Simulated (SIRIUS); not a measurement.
# Ge (Pm-3m) in SIRIUS: equation of state

Aim: energy against volume of Ge in PBE, for its equilibrium volume and stiffness.

All numbers are computed with SIRIUS 7.10.0; they aren't measurements. Logs are shortened: lines on timing, memory, paths and dates and some standing lists are left out, and cuts for length are marked. The log counts tension as positive stress, the text compression.

## Step 1: The crystal as given

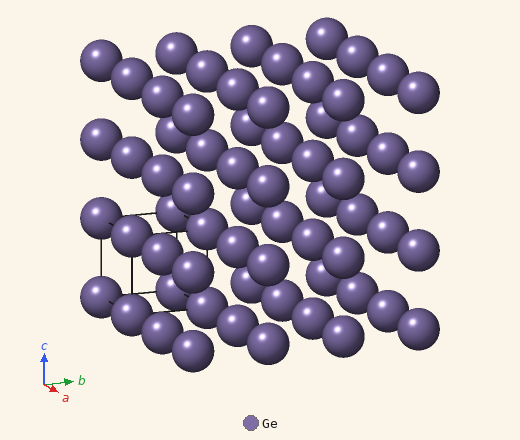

The structure, seen slightly off an axis (germanium purple).

The cell was built by a generator and needn't be a form met in nature.

## Step 2: Single point, PBE, 18.72 Å³/atom (volume scaled by 0.94)

sirius.json

```json
{
  "control": {
    "processing_unit": "cpu",
    "verbosity": 2,
    "num_bands_to_print": 14,
    "print_forces": true,
    "print_stress": true
  },
  "parameters": {
    "electronic_structure_method": "pseudopotential",
    "xc_functionals": ["XC_GGA_X_PBE", "XC_GGA_C_PBE"],
    "gk_cutoff": 8.9,
    "pw_cutoff": 17.8,
    "ngridk": [10, 10, 10],
    "shiftk": [0, 0, 0],
    "smearing": "fermi_dirac",
    "smearing_width": 0.0018374661,
    "num_bands": 14,
    "num_mag_dims": 0,
    "num_dft_iter": 100,
    "energy_tol": 1e-08,
    "density_tol": 1e-06
  },
  "iterative_solver": {
    "type": "davidson",
    "min_tolerance": 1e-09,
    "tolerance_scale": [0.1, 0.25]
  },
  "mixer": {
    "type": "anderson",
    "beta": 0.7,
    "max_history": 8
  },
  "settings": {
    "tol_ne": 1e-10,
    "pseudo_grid_cutoff": 6.5
  },
  "unit_cell": {
    "lattice_vectors": [
      [1.0, 0.0, 0.0],
      [0.0, 1.0, 0.0],
      [0.0, 0.0, 1.0]
    ],
    "lattice_vectors_scale": 5.0174850795,
    "atom_coordinate_units": "lattice",
    "atom_types": ["Ge"],
    "atom_files": {
      "Ge": "Ge.json"
    },
    "atoms": {
      "Ge": [
        [0.0, 0.0, 0.0]
      ]
    }
  }
}
```

Potentials or basis: PseudoDojo 0.4.1 PBE standard (scalar relativistic).

Started as:

```sh
$ upf_to_json Ge.upf
$ OMP_NUM_THREADS=1 sirius.scf --input=sirius.json --output=out.json --task=0
```

Output:

```text
[info] SIRIUS version : 7.10.0
[info] number of MPI ranks           : 1
[info] MPI grid                      : 1 1
[info] maximum number of OMP threads : 1
[fft] FFT context for density and potential
[fft] =====================================
[fft]   comm size                             : 1
[fft]   plane wave cutoff                     : 17.8
[fft]   grid size                             : 32 32 32   total : 32768
[fft]   grid limits                           : -15 16   -15 16   -15 16
[fft]   number of G-vectors within the cutoff : 6027
[fft]   local number of G-vectors             : 6027
[fft]   number of G-shells                    : 359
[fft] FFT context for coarse grid
[fft] =====================================
[fft]   comm size                             : 1
[fft]   plane wave cutoff                     : 17.8
[fft]   grid size                             : 32 32 32   total : 32768
[fft]   grid limits                           : -15 16   -15 16   -15 16
[fft]   number of G-vectors within the cutoff : 6027
[fft]   local number of G-vectors             : 6027
[fft]   number of G-shells                    : 359
[unit cell] lattice vectors
[unit cell]   a1 :       5.0174850795      0.0000000000      0.0000000000
[unit cell]   a2 :       0.0000000000      5.0174850795      0.0000000000
[unit cell]   a3 :       0.0000000000      0.0000000000      5.0174850795
[unit cell] reciprocal lattice vectors
[unit cell]   b1 :       1.2522578957      0.0000000000      0.0000000000
[unit cell]   b2 :       0.0000000000      1.2522578957      0.0000000000
[unit cell]   b3 :       0.0000000000      0.0000000000      1.2522578957
[unit cell] unit cell volume :       126.31597223 [a.u.^3]
[unit cell] 1/sqrt(omega)    :         0.08897559
[unit cell] MT volume        :         0.00000000 ( 0.00%)
[unit cell] IT volume        :       126.31597223 (100.00%)
[unit cell] number of atom types : 1
[unit cell] type id : 0 symbol : Ge mt_radius :  15.590000 num_atoms : 1
[unit cell] total number of atoms : 1
[unit cell] number of symmetry classes : 1
[unit cell] number of PAW atoms : 0
[unit cell] atom id  type id  class id             position                      vector_field
[unit cell] ------------------------------------------------------------------------------------------
[unit cell]      0        0        0      0.00000   0.00000   0.00000      0.00000   0.00000   0.00000
[unit cell] atom id         position (Cartesian, a.u.)
[unit cell] ---------------------------------------------
[unit cell]      0       0.000000    0.000000    0.000000
[unit cell] class id : 0 atom id : 0
[unit cell] minimum bond length:     5.017485
[unit cell] total number of pseudo wave-functions: 9
[sym] space group number   : 221
[sym] international symbol : Pm-3m
[sym] Hall symbol          : -P 4 2 3
[sym] space group transformation matrix :
[sym]   1.0000  0.0000  0.0000
[sym]   0.0000  1.0000  0.0000
[sym]   0.0000  0.0000  1.0000
[sym] space group origin shift :
[sym]   0.0000  0.0000  0.0000
[sym] number of space group operations  : 48
[sym] number of magnetic group operations : 48
[sym] metric tensor error: 0.0000e+00
[sym] rotation matrix error: 4.4409e-16
[sym] symmetry operations
[... list of symmetry operations ...]
[atom type] label          : Ge
[atom type] --------------------------------------------------------------------------------
[atom type] symbol         : Ge
[atom type] name           :
[atom type] zn             : 14
[atom type] mass           : 0
[atom type] mt_radius      : 15.59
[atom type] num_mt_points  : 1560
[atom type] grid_origin    : 0
[atom type] grid_name      : external
[atom type] number of core electrons    : 0
[atom type] number of valence electrons : 14
[atom type] total number of radial functions : 6
[... 142 lines left out ...]
[find] hartree contribution           :      23.02995581
[find] xc contribution                :     -21.82905423
[find] ewald contribution             :     -55.41723564
[find] PAW contribution               :       0.00000000
[find] smearing (-TS)                 :      -0.00007548
[find] SCF correction                 :       0.01458589
[find] Total energy                   :     -89.31289839 (Ha),    -178.62579678 (Ry)
[find] Free energy (E-TS)             :     -89.31297387 (Ha),    -178.62594774 (Ry)
[find] band gap (eV)                  :       0.00000000
[find] Efermi                         :       0.44377312
[find] iteration : 1, RMS : 7.867784539475e-04, energy difference : -1.371063448033e-03
[find] Hartree energy of density residual : 4.354802987472e-06
[find] | SCF iteration   2 out of 100|
[diagonalize] iterative solver tolerance (occupied, empty): 7.30399e-05 7.30399e-05
[diagonalize] average number of iterations: 1.83929
[... levels, occupations and energy terms ...]
[find] Total energy                   :     -89.31294908 (Ha),    -178.62589816 (Ry)
[find] Free energy (E-TS)             :     -89.31302303 (Ha),    -178.62604606 (Ry)
[find] band gap (eV)                  :       0.00000000
[find] Efermi                         :       0.44401679
[find] iteration : 2, RMS : 1.946154178962e-04, energy difference : -5.068938038733e-05
[find] Hartree energy of density residual : 2.020984595714e-08
[find] | SCF iteration   3 out of 100|
[diagonalize] iterative solver tolerance (occupied, empty): 1.826e-05 1.826e-05
[diagonalize] average number of iterations: 2.05357
[find] Total energy                   :     -89.31295406 (Ha),    -178.62590811 (Ry)
[find] Free energy (E-TS)             :     -89.31302765 (Ha),    -178.62605531 (Ry)
[find] band gap (eV)                  :       0.00000000
[find] Efermi                         :       0.44404046
[find] iteration : 3, RMS : 1.012473290051e-05, energy difference : -4.974010877845e-06
[find] Hartree energy of density residual : 2.790173559268e-09
[find] | SCF iteration   4 out of 100|
[diagonalize] iterative solver tolerance (occupied, empty): 1.01247e-06 1.01247e-06
[... 19 lines left out ...]
[find] Total energy                   :     -89.31295498 (Ha),    -178.62590996 (Ry)
[find] Free energy (E-TS)             :     -89.31302854 (Ha),    -178.62605707 (Ry)
[find] band gap (eV)                  :       0.00000000
[find] Efermi                         :       0.44405894
[find] iteration : 6, RMS : 3.503160811613e-07, energy difference : -1.912552249905e-08
[find] Hartree energy of density residual : 8.429867441739e-13
[find] | SCF iteration   7 out of 100|
[diagonalize] iterative solver tolerance (occupied, empty): 1.58199e-08 1.58199e-08
[diagonalize] average number of iterations: 2.375
[find] Total energy                   :     -89.31295498 (Ha),    -178.62590996 (Ry)
[find] Free energy (E-TS)             :     -89.31302854 (Ha),    -178.62605708 (Ry)
[find] band gap (eV)                  :       0.00000000
[find] Efermi                         :       0.44405901
[find] iteration : 7, RMS : 1.538194885808e-07, energy difference : -2.035562829406e-09
[find] Hartree energy of density residual : 8.995776026638e-13
[find] bands are converged : false
[find] iterative solver converged : false
[find] +------------------------------+
[find] | SCF iteration   8 out of 100|
[find] +------------------------------+
[diagonalize] iterative solver tolerance (occupied, empty): 3.95497e-09 3.95497e-09
[diagonalize] average number of iterations: 3.10714
[diagonalize] Lowest band energies
[diagonalize] ik:    0   -0.466033   -0.466033   -0.455501   -0.455501   -0.455501   -0.042007    0.699573    0.699573    0.699573    0.819184    0.819184    0.925623    1.532690    1.532690
[diagonalize] ik:    1   -0.465975   -0.465246   -0.455768   -0.455768   -0.455478   -0.034449    0.607539    0.706900    0.706900    0.825840    0.878857    0.976962    1.399425    1.399425
[diagonalize] ik:    2   -0.465823   -0.463192   -0.456467   -0.456467   -0.455420   -0.011866    0.482560    0.728136    0.728136    0.845602    0.913568    1.119907    1.274646    1.274646
[diagonalize] ik:    3   -0.465636   -0.460670   -0.457328   -0.457328   -0.455348    0.025072    0.368511    0.760426    0.760426    0.877455    0.948379    1.168610    1.168610    1.201553
[diagonalize] ik:    4   -0.465484   -0.458641   -0.458021   -0.458021   -0.455290    0.072663    0.273713    0.795711    0.795711    0.916976    0.991467    1.089221    1.089221    1.116799
[diagonalize] ...
[diagonalize] ik:   51   -0.461968   -0.460443   -0.460443   -0.455350   -0.452118    0.329332    0.404812    0.404812    0.619841    0.637859    0.809868    0.809868    0.939906    1.597550
[diagonalize] ik:   52   -0.461160   -0.461062   -0.461062   -0.453445   -0.453445    0.302187    0.457127    0.457127    0.533528    0.719342    0.745383    0.745383    0.936033    1.694686
[diagonalize] ik:   53   -0.461480   -0.461411   -0.461038   -0.453424   -0.452545    0.339169    0.421215    0.474912    0.541604    0.687164    0.712841    0.765599    0.892789    1.716067
[diagonalize] ik:   54   -0.461807   -0.461387   -0.461387   -0.452970   -0.452075    0.382505    0.439654    0.439654    0.537742    0.665529    0.730695    0.730695    0.847968    1.776931
[diagonalize] ik:   55   -0.461745   -0.461745   -0.461745   -0.452059   -0.452059    0.446990    0.457288    0.457288    0.457288    0.698323    0.698323    0.698323    0.799747    1.965044
[find] Charges and magnetic moments
[find] --------------------------------------------------------------------------------
[find] total charge          : 14.000000
[find] Energy
[find] --------------------------------------------------------------------------------
[find] valence_eval_sum               :      -3.60200445
[find] <rho|V^{XC}>                   :     -14.56660691
[find] <rho|E^{XC}>                   :     -21.82983877
[find] <mag|B^{XC}>                   :       0.00000000
[find] <rho|V^{H}>                    :      46.06096682
[find] one-electron contribution      :     -35.09636436 (Ha),     -70.19272873 (Ry)
[find] hartree contribution           :      23.03048341
[find] xc contribution                :     -21.82983877
[find] ewald contribution             :     -55.41723564
[find] PAW contribution               :       0.00000000
[find] smearing (-TS)                 :      -0.00007356
[find] SCF correction                 :       0.00000039
[find] Total energy                   :     -89.31295498 (Ha),    -178.62590996 (Ry)
[find] Free energy (E-TS)             :     -89.31302854 (Ha),    -178.62605708 (Ry)
[find] band gap (eV)                  :       0.00000000
[find] Efermi                         :       0.44405904
[find] iteration : 8, RMS : 4.744297479946e-08, energy difference : -5.336033837011e-10
[find] Hartree energy of density residual : 3.311818104273e-13
[find] bands are converged : false
[find] iterative solver converged : true
[find] converged after 9 SCF iterations!
[find] Charges and magnetic moments
[find] --------------------------------------------------------------------------------
[find] total charge          : 14.000000
[find] Energy
[find] --------------------------------------------------------------------------------
[find] valence_eval_sum               :      -3.60200445
[find] <rho|V^{XC}>                   :     -14.56660691
[find] <rho|E^{XC}>                   :     -21.82983877
[find] <mag|B^{XC}>                   :       0.00000000
[find] <rho|V^{H}>                    :      46.06096682
[find] one-electron contribution      :     -35.09636436 (Ha),     -70.19272873 (Ry)
[find] hartree contribution           :      23.03048341
[find] xc contribution                :     -21.82983877
[find] ewald contribution             :     -55.41723564
[find] PAW contribution               :       0.00000000
[find] smearing (-TS)                 :      -0.00007356
[find] SCF correction                 :       0.00000039
[find] Total energy                   :     -89.31295498 (Ha),    -178.62590996 (Ry)
[find] Free energy (E-TS)             :     -89.31302854 (Ha),    -178.62605708 (Ry)
[find] band gap (eV)                  :       0.00000000
[find] Efermi                         :       0.44405904
[ground_state] === stress tensor components [kbar] ===
[ground_state] === stress_kin ===
[ground_state] -104147.720377    0.000000    0.000000
[ground_state]     0.000000-104147.720377   -0.000000
[ground_state]     0.000000   -0.000000-104147.720377
[ground_state] === stress_har ===
[ground_state] -17880.560800    0.000000    0.000000
[ground_state]     0.000000-17880.560800    0.000000
[ground_state]     0.000000    0.000000-17880.560800
[ground_state] === stress_ewald ===
[ground_state] 43025.204192    0.000000   -0.000000
[ground_state]     0.00000043025.204192    0.000000
[ground_state]    -0.000000    0.00000043025.204192
[ground_state] === stress_vloc ===
[ground_state] -14046.465988    0.000000    0.000000
[ground_state]     0.000000-14046.465988   -0.000000
[ground_state]     0.000000   -0.000000-14046.465988
[ground_state] === stress_xc ===
[ground_state] -16286.998701    0.000000   -0.000000
[ground_state]     0.000000-16286.998701    0.000000
[ground_state]    -0.000000    0.000000-16286.998701
[ground_state] === stress_core ===
[ground_state] 28270.407435    0.000000    0.000000
[ground_state]     0.00000028270.407435    0.000000
[ground_state]     0.000000    0.00000028270.407435
[ground_state] === stress_nonloc ===
[ground_state] 81023.032466    0.000000    0.000000
[ground_state]     0.00000081023.032466   -0.000000
[ground_state]     0.000000   -0.00000081023.032466
[ground_state] === stress_us_nl ===
[ground_state] 81023.032466    0.000000    0.000000
[ground_state]     0.00000081023.032466   -0.000000
[ground_state]     0.000000   -0.00000081023.032466
[ground_state] === stress_total ===
[ground_state]   -43.101773    0.000000    0.000000
[ground_state]     0.000000  -43.101773   -0.000000
[ground_state]     0.000000   -0.000000  -43.101773
[ground_state] ==== total Forces in Ha/bohr =====
[ground_state] atom:    0, force:       0.0000000      0.0000000      0.0000000
[... 8 lines left out ...]
[ground_state] ==== Ewald forces from ions =====
[ground_state] atom:    0, force:       0.0000000      0.0000000      0.0000000
[~DFT_ground_state] local op. applied: 16946
[~DFT_ground_state] evp. work count: 5005.11
[~DFT_ground_state] number of iterative solver steps: 1536
```

Wall time 13 s (1 thread of Arm Neoverse V2, shared host); peak memory 0.26 GiB.

Results:

```yaml
Free_energy: -2430.3313 eV
Pressure: 4.3 GPa
Band_gap_on_the_k_mesh: none (metal or under the smearing width)
```

## Step 3: Single point, PBE, 19.12 Å³/atom (volume scaled by 0.96)

sirius.json: that of step 2 with these lines changed.

```diff
@@ -43,3 +43,3 @@
     ],
-    "lattice_vectors_scale": 5.0174850795,
+    "lattice_vectors_scale": 5.0528206455,
     "atom_coordinate_units": "lattice",
```

Potentials or basis: PseudoDojo 0.4.1 PBE standard (scalar relativistic).

Started as:

```sh
$ upf_to_json Ge.upf
$ OMP_NUM_THREADS=1 sirius.scf --input=sirius.json --output=out.json --task=0
```

It took 12 s on 1 thread of Arm Neoverse V2, shared host; peak memory 0.26 GiB.

Results (log left out):

| Property | Result |
| --- | --- |
| Free energy | -2430.3400 eV |
| Pressure | 2.6 GPa |
| Band gap on the k mesh | none (metal or under the smearing width) |

## Step 4: Single point, PBE, 19.51 Å³/atom (volume scaled by 0.98)

sirius.json: that of step 3 with these lines changed.

```diff
@@ -43,3 +43,3 @@
     ],
-    "lattice_vectors_scale": 5.0528206455,
+    "lattice_vectors_scale": 5.0876687859,
     "atom_coordinate_units": "lattice",
```

Started as:

```sh
$ upf_to_json Ge.upf
$ OMP_NUM_THREADS=1 sirius.scf --input=sirius.json --output=out.json --task=0
```

It took 12 s on 1 thread of Arm Neoverse V2, shared host; peak memory 0.26 GiB.

Results (log left out):

* Free energy: -2430.3445 eV
* Pressure: 1.0 GPa
* Band gap on the k mesh: none (metal or under the smearing width)

## Step 5: Single point, PBE, 20.31 Å³/atom (volume scaled by 1.02)

sirius.json: that of step 4 with these lines changed.

```diff
@@ -43,3 +43,3 @@
     ],
-    "lattice_vectors_scale": 5.0876687859,
+    "lattice_vectors_scale": 5.1559677919,
     "atom_coordinate_units": "lattice",
```

Started as:

```sh
$ upf_to_json Ge.upf
$ OMP_NUM_THREADS=1 sirius.scf --input=sirius.json --output=out.json --task=0
```

Wall time 13 s (1 thread of Arm Neoverse V2, shared host); peak memory 0.27 GiB.

It converged, with:

```
Free energy            : -2430.3426 eV
Pressure               : -1.7 GPa
Band gap on the k mesh : none (metal or under the smearing width)
```

## Step 6: Single point, PBE, 20.71 Å³/atom (volume scaled by 1.04)

sirius.json: that of step 5 with these lines changed.

```diff
@@ -43,3 +43,3 @@
     ],
-    "lattice_vectors_scale": 5.1559677919,
+    "lattice_vectors_scale": 5.1894490404,
     "atom_coordinate_units": "lattice",
```

Potentials or basis: PseudoDojo 0.4.1 PBE standard (scalar relativistic).

Started as:

```sh
$ upf_to_json Ge.upf
$ OMP_NUM_THREADS=1 sirius.scf --input=sirius.json --output=out.json --task=0
```

Wall time 14 s (1 thread of Arm Neoverse V2, shared host); peak memory 0.27 GiB.

It converged, with:

* Free energy: -2430.3370 eV
* Pressure: -2.8 GPa
* Band gap on the k mesh: none (metal or under the smearing width)

(Part 1 of 2 ends here.)
